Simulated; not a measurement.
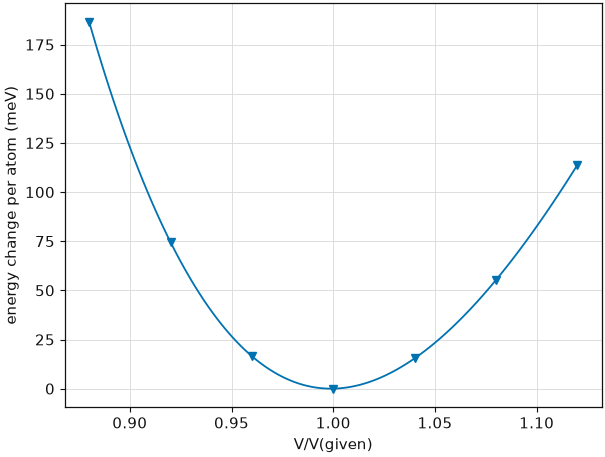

The plot gives the computed energy change per atom against V/V(given).

Method: plane-wave DFT, scalar-relativistic PAW made under PBE with cores redone for the functional, no dispersion; the given relaxed cell is scaled uniformly, energy at zero smearing counts from the unscaled cell, pressure at the given Fermi-Dirac smearing is positive in compression. Level: BLYP, no spin polarisation.

For which of these solids was it computed?
A. Pd, Fd-3m (No. 227), 26.1 Å³/atom
B. Pt, P6/mmm (No. 191), 17.1 Å³/atom
C. Cd, P6/mmm (No. 191), 28.5 Å³/atom

B, Pt: energy change per atom from 0 meV to 187 meV, V0 17.04 Å³/atom, B0 187 GPa. The others give: Cd, energy change per atom from 0.00 meV to 23.34 meV, V0 28.62 Å³/atom, B0 11.1 GPa; Pd, energy change per atom from 0.00 meV to 82.82 meV, V0 26.07 Å³/atom, B0 55.4 GPa.

Run times: 21 timed runs behind this (BLYP equation of state; inputs of 2 to 3 atoms) took 1.4 to 6.5 s of wall time each (median 4 s), on 2 threads of various Intel Xeon processors. The hosts were shared, so the times are rough. The program was a development build.
